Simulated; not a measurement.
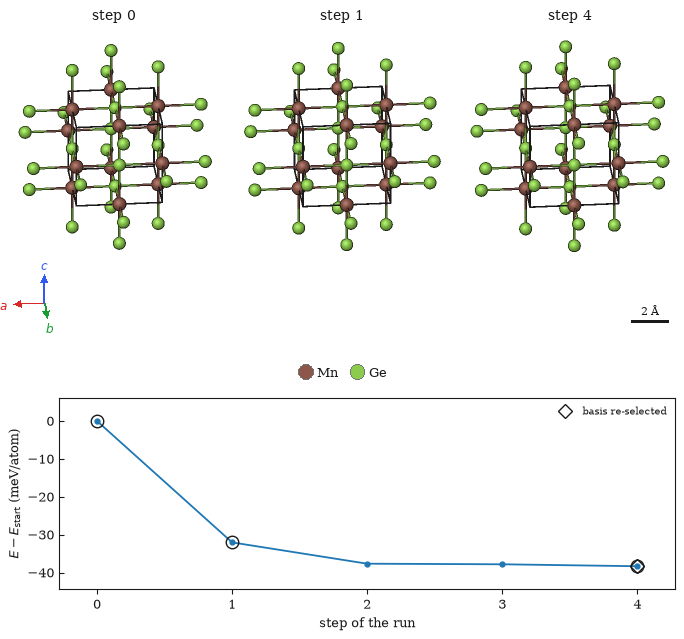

Frames of a relaxation of solid MnGe (a generated structure, set up in Pm-3m) (coarse preliminary run), marked on the history of the run. A ball-and-stick model of the cell of the calculation, seen from a free direction.

All numbers below come from DFT PBE, scalar-relativistic, plane waves, PAW.

Input file:
```yaml
crystal:
  lattice:
    - [4.68322315, 0.0, 0.0]
    - [0.0, 4.68322315, 0.0]
    - [0.0, 0.0, 4.68322315]
  atoms:
    - { symbol: Mn, position: [0.5, 0.0, 0.0], spin: 4.0 }
    - { symbol: Mn, position: [0.0, 0.5, 0.0], spin: 4.0 }
    - { symbol: Mn, position: [0.0, 0.0, 0.5], spin: 4.0 }
    - { symbol: Ge, position: [0.0, 0.5, 0.5] }
    - { symbol: Ge, position: [0.5, 0.0, 0.5] }
    - { symbol: Ge, position: [0.5, 0.5, 0.0] }
basis:
  ecutwfc: 420
kpoints:
  mp_grid: { grid: [4, 4, 4] }
hamiltonian:
  xc: pbe
scf:
  occupations: { method: gaussian, width: 0.1 }
  lower_state_search: "off"
output:
  forces: true
  stress: true
  eigenvalues: true
  populations: true
magnetization:
  spin_polarized: true
relax:
  adjacent_minimum: "off"
  f_tol: 0.04
  max_steps: 70
  cell: { stress_tol: 0.4 }
```

Command:
```bash
dft run input.yaml --threads 1 --pin off --max-ram 2560MiB --backend cpu --events-out ev --progress --plain --runs-dir out
```

Q: Describe the path.

A: Over 3 accepted moves (4 points after the start) the energy falls by 38.3 meV per atom. All forces vanish by symmetry, so only the cell relaxes. The pressure goes from 8.04 to 0.08 GPa. The SCF was repeated once at an unchanged geometry on a basis and grid sized afresh for the cell, which shifted the energy by 0.5 meV per atom at most. No atom moves by more than 0.005 Å relative to the cell. The volume changes by +9.8 %, with a = b = c 4.683 → 4.831 Å (+3.2 %). Some distances before and after: Mn1–Ge5 2.342 → 2.416 Å. The space group stays Pm-3m (No. 221). Cost: 46 s on 1 thread of Intel(R) Xeon(R) Processor @ 2.70GHz, with other jobs on the host, peak memory 0.5 GiB. Energy changes below include the shifts from bases selected anew. From step 0 to 1: volume +5.7 %, energy −32.0 meV per atom. From step 1 to 4: volume +3.8 %, energy −6.3 meV per atom.
